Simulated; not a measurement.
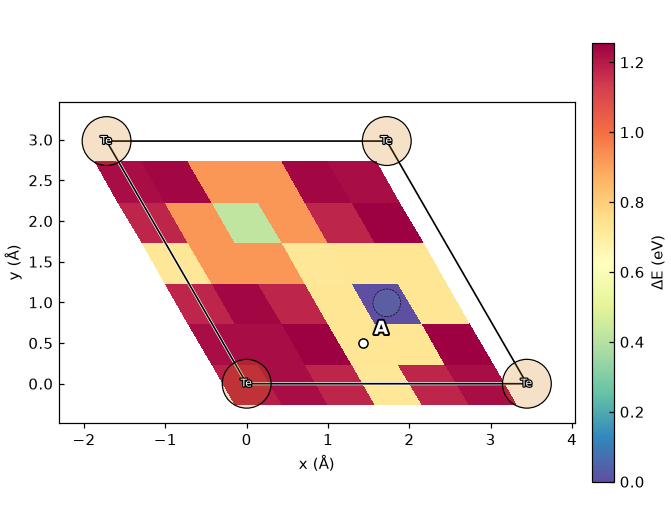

C on a two-dimensional sheet of Te₂Mo of the 1T type (3 atoms of substrate and one adsorbate in a 1 × 1 cell). C is moved over the surface cell; relaxed at each place: the height of the adsorbate's atoms; substrate rigid; the origin of the map has the adsorbate above Te2. Places are given modulo a cell vector. The map is drawn in real space over the plane of the surface. Grid: 6 × 6 points; 10 points were computed and 26 follow by symmetry. Energies: eV, counted from the lowest grid point. Energies and slopes of some neighbouring points disagree (a jump in structure or state, or too coarse a mesh). The magnetic moment jumps between some neighbouring points. With one adsorbate in each 1 × 1 cell, its nearest image is 3.4 Å away, so neighbouring adsorbates interact. Method: DFT PBE+D3(BJ), scalar-relativistic, plane waves, PAW. Settings: cutoff 420 eV, k-mesh 9×9×1, gaussian smearing 0.1 eV, spin-polarised.

In the figure: one coloured cell a grid point, labelled circles for the atoms of the top layer and small ones for the second layer, the outline of one cell of the plane, the point A.

Q: Which way does the force act at A, and how strong is it?

A: A, at (3/6, 1/6) of the cell vectors, is not a stationary point. The computed force is 2.1 eV/Å in the plane, pointing up and right in the picture (components 1.8 and 1.0 eV/Å).

PAW datasets: the set soft_1.

Time and hardware: the run behind this (4 atoms in its input) needed 6.8 min on 2 threads of Intel Xeon 6975P-C (Granite Rapids). Launch command: `dft run input.yaml --threads 2 --pin off --max-ram 6144MiB --backend cpu --events-out ev --progress --plain --runs-dir out`. The host was shared, and the program was a development build.
